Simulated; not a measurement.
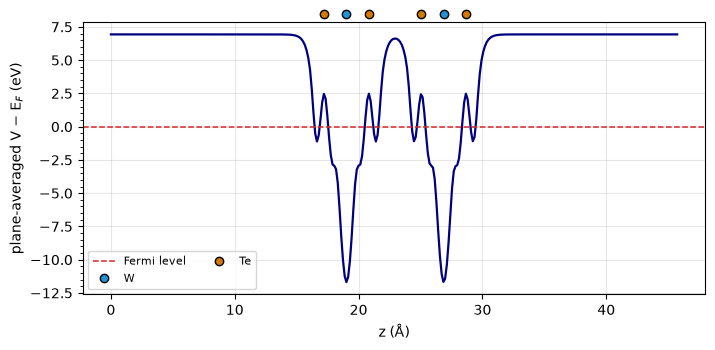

*Te2W (slab). Plane average of the electrostatic potential energy of an electron across the slab. Circles mark the heights of the atoms.*

Started from the bilayer, stacking AA prototype, which need not be the ambient phase; not relaxed (largest force 0.8 eV/Å).

Level of theory: DFT, LC-wPBE, plane waves, PAW.

Input file:

```
crystal:
  lattice:
    - [3.5363344444, 0.0, 0.0]
    - [-1.7681672222, 3.0625554652, 0.0]
    - [0.0, 0.0, 45.8634115184]
  atoms:
    - { symbol: W, position: [0.3333333333, 0.6666666667, 0.2196246323] }
    - { symbol: Te, position: [0.6666666667, 0.3333333333, 0.258885407] }
    - { symbol: Te, position: [0.6666666667, 0.3333333333, 0.1804064994] }
    - { symbol: W, position: [0.3333333333, 0.6666666667, 0.3908838117] }
    - { symbol: Te, position: [0.6666666667, 0.3333333333, 0.4301019446] }
    - { symbol: Te, position: [0.6666666667, 0.3333333333, 0.3516230369] }
  periodic: [true, true, false]
kpoints:
  mp_grid: { grid: [6, 6, 1] }
hamiltonian:
  xc: lc_wpbe
scf:
  occupations: { method: fixed }
  n_extra_bands: 5
output:
  forces: true
  stress: true
  eigenvalues: true
  write_density: true
  write_potential: true
  elf: true
  volumetric_format: npy
```

Command:

```sh
dft run input.yaml --threads 4 --pin off --max-ram 5529MiB --backend cpu --events-out ev --progress --plain --runs-dir out
```

Q: How far above the Fermi level of the calculation is the vacuum level?

A: 6.9 eV. The slab has a gap, so where the Fermi level lies in it, or at its edge, is a convention, and this isn't a work function in the metallic sense.

Q: How thick is the slab, and how wide the vacuum?

A: The outermost nuclei are 11.5 Å apart, in 6 atomic planes; the rest of the cell's height, 34.4 Å, is vacuum.

Timing: the LC-wPBE single point behind this (6 atoms in its input) took 5.9 min (wall time) on 4 threads of Intel Xeon Platinum 8259CL (Skylake/Cascade Lake), with a peak memory of 4.6 GiB. The host was shared with other jobs. The program was a development build.
